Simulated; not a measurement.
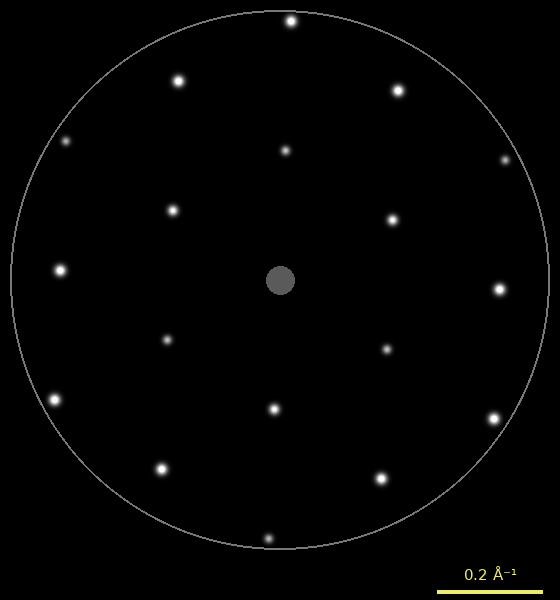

Simulated LEED pattern at 60 eV and normal incidence, from the upper face of a slab model. Spot positions follow from the surface net; brightness is a rough single-scattering estimate from the outer layers, good only for telling present from absent.

Q: What surface net do the spots show?

A: The spots form a centred rectangular reciprocal net (close to hexagonal) with shortest vectors 0.245 and 0.245 Å⁻¹ at 61.0°. The primitive real-space mesh has edges 4.67 and 4.67 Å at 61.0° (or its supplement) and area 19.1 Å².

The slab has composition InSb (2 atoms a cell, 0.7 Å thick). Structure: coordinates from a relaxation in a fixed cell with DFT PBE+D3(BJ), scalar-relativistic, plane waves, PAW; the starting structure was generated, so it need not be a known form of this composition.

```xyz
2
Lattice="4.7378 0.0000 0.0000 -2.3689 4.0226 0.0000 0.0000 0.0000 28.0000" Properties=species:S:1:pos:R:3 pbc="T T T"
In    0.0000    2.6718   14.3750
Sb    2.3689    1.3508   13.6250
```

Q: Which atoms form the outermost layer?

A: The highest atoms of the upper face (within 0.6 Å of the top) are In; the spot positions alone do not show this.

Time and hardware: the PBE+D3(BJ) relaxation behind this (2 atoms in its input) needed 2.3 min of wall time on one thread (processor not recorded). Launch command: `dft run input.yaml --threads 1 --pin off --max-ram 3072MiB --backend cpu --events-out ev --progress --plain --runs-dir out`. The program was a development build.
